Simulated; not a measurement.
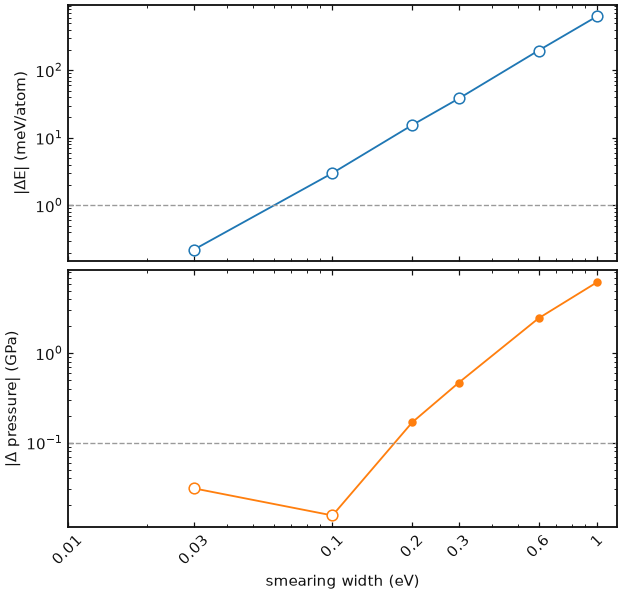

Scan of the smearing width.
System: Ce (Fm-3m, 1 atom in the cell).
Method: DFT, r2SCAN, plane waves (500 eV) with PAW, scalar-relativistic; 12×12×12 k-mesh, no spin polarisation, Gaussian smearing.
ΔE is the free energy less its value at the smallest setting, 0.01 eV.
Dashed lines or grey bands mark the tolerance: 1 meV/atom and 0.1 GPa.
On logarithmic panels, open markers lie below the reference value and filled ones above.

What is enough for the free energy to 1 meV/atom?

Answer. The free energy is within 1 meV/atom of the smallest setting's value from 0.03 eV down. It is off by 630 meV/atom at 1 eV, 38 meV/atom at 0.3 eV and 3 meV/atom at 0.1 eV (always below it). The free energy falls with the width because it holds the −TS term of the fractional occupations.

And the pressure, to 0.1 GPa?

Answer. The pressure is within 0.1 GPa of the smallest setting's value from 0.1 eV down. It is off by 6.2 GPa at 1 eV, 0.47 GPa at 0.3 eV and 0.17 GPa at 0.2 eV.

Cost: 7 timed runs behind this needed 3 to 3.6 s of wall time each (median 3.1 s), on 2 threads of AMD EPYC 7R43 (Zen 3). Launch command: `dft run input.yaml --threads 2 --pin off --max-ram 5120MiB --backend cpu --events-out ev --progress --plain --runs-dir out`. The hosts were shared with other jobs. The program was a development build.
